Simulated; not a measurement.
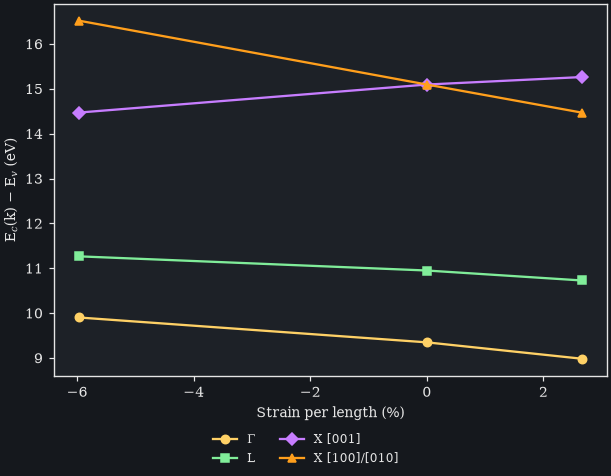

Lowest conduction level at each named k point, counted from the valence-band top at Γ.

System: rocksalt LiF, space group Fm-3m (No. 225), 2 atoms in the primitive cell, relaxed with r2SCAN; unstrained, cubic a = 3.990 Å. The cell is strained biaxially in the xy plane; the length along z is relaxed again with r2SCAN. Points keep the names of the unstrained cell; those that the strain makes unlike carry their directions on the cubic axes x, y, z. PBE, built-in PAW set, no spin polarisation, no spin-orbit coupling, 10×10×10 k mesh, 420 eV cutoff, Fermi-Dirac smearing of 0.02 eV.

### How does the strain split the X points of the conduction band?

Unstrained, the X points are equivalent. At −5.97 % the lowest conduction level is 14.47 eV at X [001] and 16.52 eV at X [100]/[010] above the valence top, a splitting of 2.05 eV, or 343 meV for each 1 % of strain on average. There the second empty level at X [100]/[010] has come within 0.01 eV of the first, so the two cross near this strain.

### Which of these conduction levels is lowest, and does that change?

The lowest is the one at Γ, over the whole range, so among these points the gap stays direct.

The values:
| strain | Γ (eV) | L (eV) | X [001] (eV) | X [100]/[010] (eV) |
| --- | --- | --- | --- | --- |
| −5.97 % | 9.90 | 11.27 | 14.47 | 16.52 |
| 0 % | 9.35 | 10.95 | 15.09 | 15.09 |
| +2.66 % | 8.98 | 10.73 | 15.26 | 14.47 |

The strain splits the threefold valence top at Γ, and levels count from its highest part. LDA, GGA and most meta-GGA functionals understate gaps.

Time and hardware: 3 timed runs behind this (PBE single point; inputs of 2 atoms) took 0.45 to 1.8 s of wall time each, on 2 to 4 threads of Arm Neoverse N1 (where recorded). Launch command of the longest: `dft run input.yaml --threads 4 --pin off --max-ram 3686MiB --backend cpu --events-out ev --progress --plain --runs-dir out`. Some hosts were shared, and the program was a development build.
